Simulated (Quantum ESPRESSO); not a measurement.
# PtS: 7 runs along one coordinate

System: PtS (F-43m, 2 atoms in the cell).
Method: Kohn-Sham DFT of a periodic cell, PBE, SSSP 1.3 efficiency PBE, no spin polarisation (Quantum ESPRESSO 7.5).

The 7 runs differ only in the geometry, by an even scaling of the cell at fixed fractional positions. The structure was built on a prototype by a generator; it need not be a known phase.

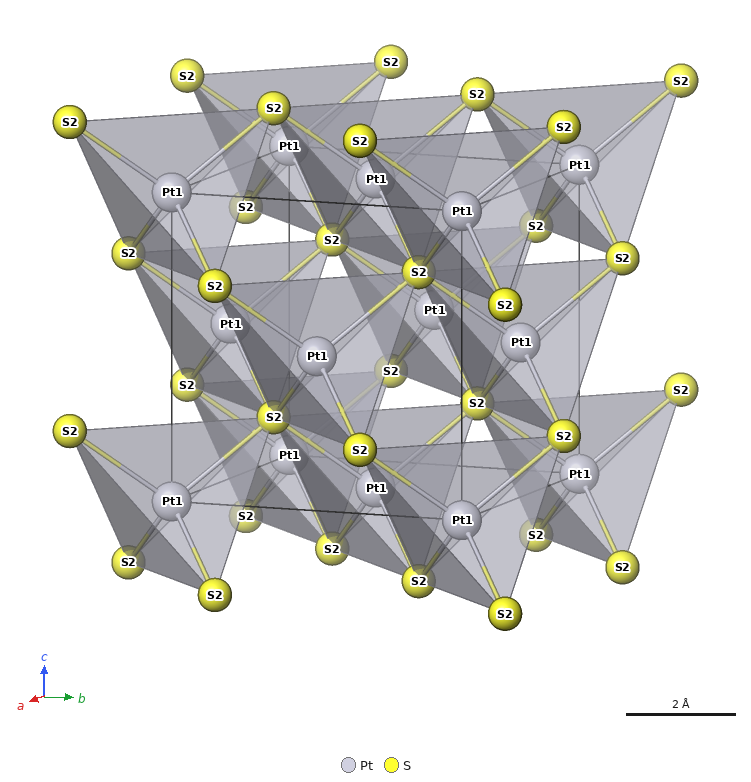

Figure 1. The structure of run 4 (polyhedral view of the cell 4 times as large as that of the calculation, set on its symmetry axes, seen slightly off an axis; polyhedra are completed across the faces of the cell; atoms are numbered from 1 in the order of the input).

**Input of run 4**
```
&CONTROL
  calculation = 'scf'
  prefix = 'pwscf'
  outdir = './tmp'
  pseudo_dir = './pseudo'
  tprnfor = .true.
  tstress = .true.
  disk_io = 'nowf'
/
&SYSTEM
  ibrav = 0
  nat = 2
  ntyp = 2
  ecutwfc = 55
  ecutrho = 440
  nbnd = 18
  occupations = 'smearing'
  smearing = 'fd'
  degauss = 0.00367493
/
&ELECTRONS
  conv_thr = 4d-10
  electron_maxstep = 120
  mixing_beta = 0.5
/
ATOMIC_SPECIES
Pt   195.0840 pt_pbe_v1.4.uspp.F.UPF
S     32.0600 s_pbe_v1.4.uspp.F.UPF
CELL_PARAMETERS angstrom
   0.0000000000    2.8954083300    2.8954083300
   2.8954083300    0.0000000000    2.8954083300
   2.8954083300    2.8954083300    0.0000000000
ATOMIC_POSITIONS crystal
Pt     0.0000000000    0.0000000000    0.0000000000
S      0.2500000000    0.2500000000    0.2500000000
K_POINTS automatic
8 8 8 0 0 0
```

Command:
```bash
OMP_NUM_THREADS=1 pw.x -in pw.in > pw.out
```

Run 6 differs from it as follows:
```diff
-   0.0000000000    2.8954083300    2.8954083300
-   2.8954083300    0.0000000000    2.8954083300
-   2.8954083300    2.8954083300    0.0000000000
+   0.0000000000    2.9335101774    2.9335101774
+   2.9335101774    0.0000000000    2.9335101774
+   2.9335101774    2.9335101774    0.0000000000
```

**Results, with one run withheld**

```csv
run,volume per atom (Å³),"free energy per atom, from the lowest run given (meV)",pressure (GPa)
1,22.817,0.00,−11.21
2,23.302,35.30,−12.20
3,23.788,73.41,−13.05
4,24.273,113.86,−13.75
5,24.759,156.27,−14.34
6,25.244,?,?
7,25.730,245.70,−15.23
```

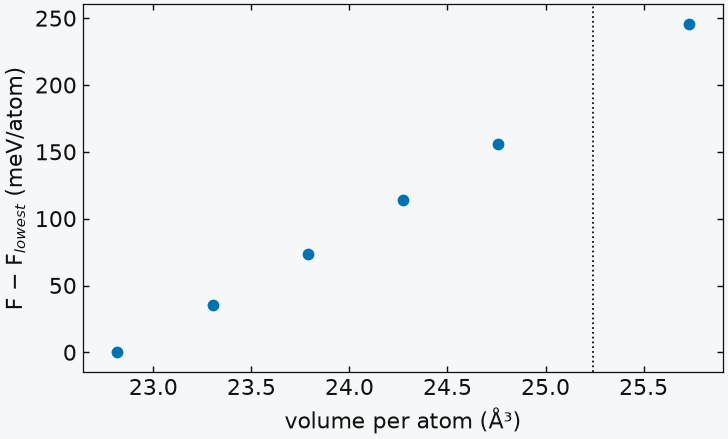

Figure 2. Free energy per atom of the runs given; the dotted line marks run 6.

Estimate the energy of run 6 from the others.

A cubic polynomial in V^(−2/3) (the Birch–Murnaghan form), fitted to the 6 runs given, misses them by at most 0.03 meV per atom. With x = V^(−2/3) − 0.11992 Å⁻², it reads F = 97.53 − 25236 x + 6.6761e+05 x² + 3.8392e+06 x³ (meV per atom). At run 6 it gives 200.27 meV per atom, and the run itself gives 200.31. The slope of the fit gives a pressure −dF/dV of −14.77 GPa there, and the run prints −14.83 GPa. The two needn't agree exactly: the fit is approximate, and the printed stress carries an error of its own. The fit has no minimum inside this range.

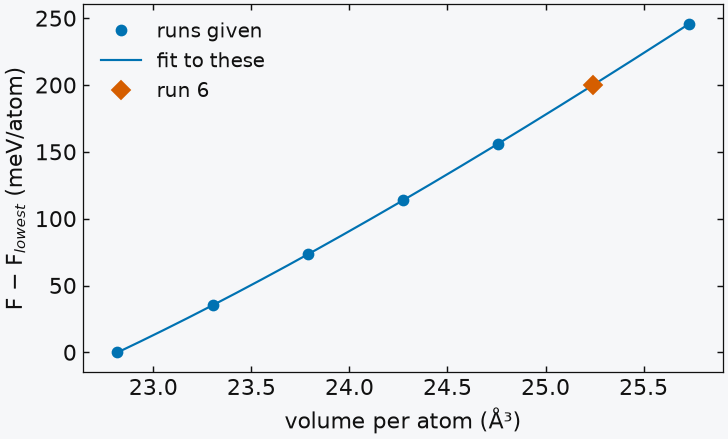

Figure 3. The fit and the withheld run.

**Some lines of the output (run 6)**
```
[...]
     total energy              =    -233.96795946 Ry
     total energy              =    -234.47338857 Ry
     total energy              =    -234.74096238 Ry
     total energy              =    -234.74359355 Ry
     total energy              =    -234.74365977 Ry
     total energy              =    -234.74368777 Ry
     total energy              =    -234.74369154 Ry
     total energy              =    -234.74369193 Ry
     total energy              =    -234.74369196 Ry
     the Fermi energy is     7.5016 ev
!    total energy              =    -234.74369196 Ry
     The total energy is F=E-TS. E is the sum of the following terms:
     Computing stress (Cartesian axis) and pressure
          total   stress  (Ry/bohr**3)                   (kbar)     P=     -148.30
```

Notes on the run: negative rho. Spin–orbit coupling is left out, which matters for Pt.

Run times: 7 timed runs behind this (PBE single point; inputs of 2 atoms) needed 29 to 36 s of wall time each (median 35 s), on one thread of Arm Neoverse V1. The hosts were shared, so the times are rough.
